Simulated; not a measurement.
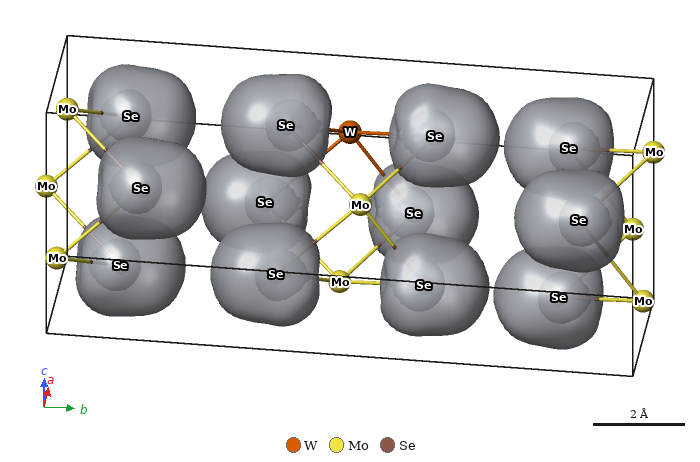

Figure 1: Mo$_{3}$WSe$_{8}$. Isosurface of the ELF at 0.65 (grey), seen at an oblique angle. Only the valence region is drawn (cores and ρ < 0.01 e/Å³ removed). Sticks mark near contacts.

Space group Pmm2; a cell that goes back to a database of computed crystals (as listed there, or changed since), not necessarily the ambient phase; started from the 2H bulk host prototype, which need not be the ambient phase; computed pressure about 3 GPa in this cell; computed without spin polarisation.

These are results of DFT, PBE, plane waves, PAW, not measurements.

Core electrons are frozen (PAW), and the valence fields are smoothed inside the atomic spheres.

**Identify the bonds, lone pairs and shells in this picture.**

At this value the surface marks out eight regions wrapped around Se (the valence shell of each), counted in one cell of 12 atoms. Any copies at cell faces, edges or corners count once.

Values along some short contacts:
W–Se (2.52 Å): the ELF is about 0.55 at the midpoint. Mo–Se (2.53 Å): the ELF is about 0.50 at the midpoint.

**Does the calculation make it a metal, or give it a gap?**

It is gapped, with a Kohn–Sham gap of 0.90 eV at the computed k-points, an upper bound to the gap of this method.

Run time: the PBE band structure behind this (12 atoms in its input) took 21 s of wall time on one NVIDIA H100 GPU, with 2 threads of AMD EPYC 7R13 (Zen 3). The machine was shared with other jobs. The program was a development build.
